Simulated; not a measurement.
Al

The calculation's input:

```
crystal:
  lattice:
    - [-3.4488639371, 3.0223268853, 1.4329837394]
    - [3.0223268853, -3.4488639371, 1.4329837394]
    - [2.5057254815, 2.5057254815, -2.2141871311]
  atoms:
    - { symbol: Al, position: [0.9895291984, 0.0104708016, 0.0] }
    - { symbol: Al, position: [0.7604708016, 0.2395291984, 0.5] }
hamiltonian:
  xc: rpbe
  pseudopotentials:
    kind: paw
    paw:
      Al: "pseudopotentials/Al.paw"
basis:
  ecutwfc: 420
  fft_grid_basis: typed
kpoints:
  mp_grid: { grid: [18, 18, 12], shift: [0, 0, 0] }
magnetization:
  spin_polarized: false
scf:
  occupations: { method: fermi_dirac, width: 0.1 }
  lower_state_search: "off"
output:
  stress: true
  write_density: true
  write_potential: true
  elf: true
  volumetric_format: npy
```

Below, planes, directions and counts refer to the conventional cell (a = 2.93 Å, b = 9.15 Å, c = 3.01 Å, α = 90.00°, β = 90.61°, γ = 90.00°).

Space group C2/c; set up as Al, beta-Sn type; a generated structure, not necessarily the stable one; changed on purpose from its base cell (volume × 1.12); computed pressure about −6 GPa in this cell.

All numbers below come from DFT, RPBE, plane waves (420 eV) with PAW, scalar-relativistic.

The density is the valence pseudo-density of a PAW calculation; it isn't the true density close to the nuclei.

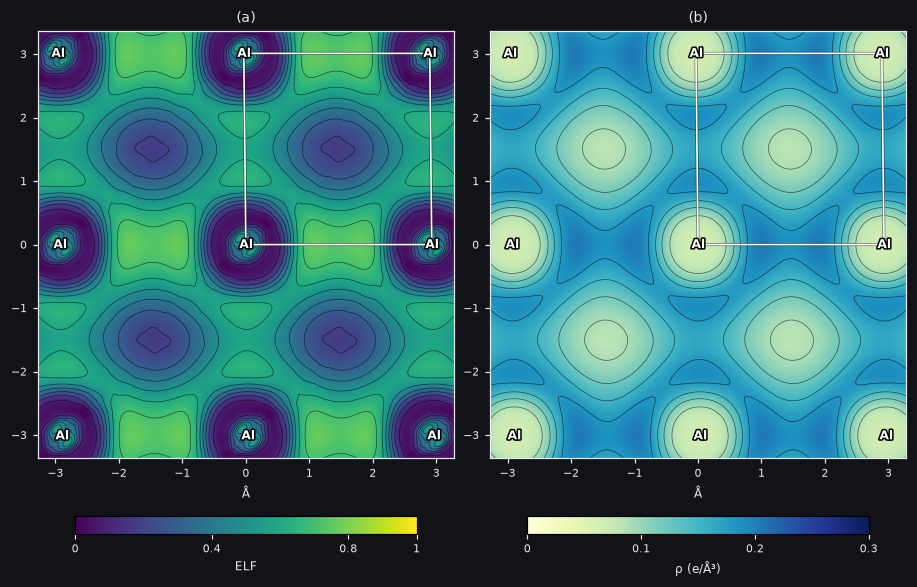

Figure 1. (a) ELF; (b) valence pseudo-density on the (010) plane of the conventional cell.

Q: What do the fields say about this system?

A: The section cuts through Al sites.
Al–Al (2.93 Å): ρ at the midpoint is about 0.19 e/Å³; the ELF peaks at about 0.75 between the atoms.
Al–Al (3.01 Å): ρ at the midpoint is about 0.17 e/Å³; the ELF peaks at about 0.65 between the atoms.
Between the atoms the lowest density in this plane is 0.08 e/Å³.

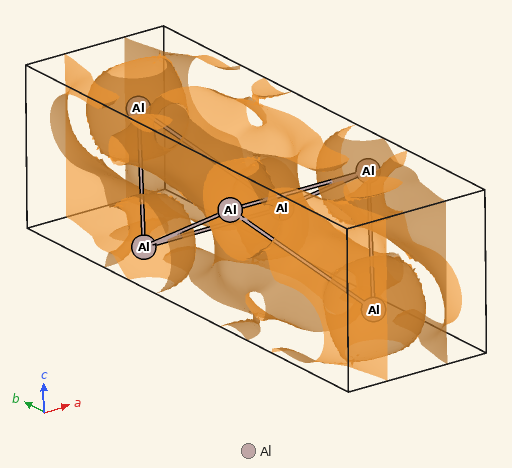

Figure 2. Isosurface of the electron localisation function at 0.55 (orange), seen at an oblique angle. Only the valence region is drawn (cores and ρ < 0.01 e/Å³ removed). Sticks mark near contacts.

Q: Where are the electrons localised?

A: The ELF exceeds this value in one network that runs through the whole crystal, counted in one cell of 4 atoms. Any copies at cell faces, edges or corners count once. There are no localised bonds or lone pairs at this value.


Al–Al (2.90 Å): the ELF peaks at about 0.80 between the atoms. Al–Al (2.96 Å): the ELF peaks at about 0.65 between the atoms.

Q: Does the calculation make it a metal, or give it a gap?

A: It has no gap at the Fermi level at this level of theory.

The RPBE equation of state behind this (2 atoms in its input) needed 12 s (wall time) on 2 threads of Arm Neoverse V1. The host was shared, so the time is rough. The program was a development build.
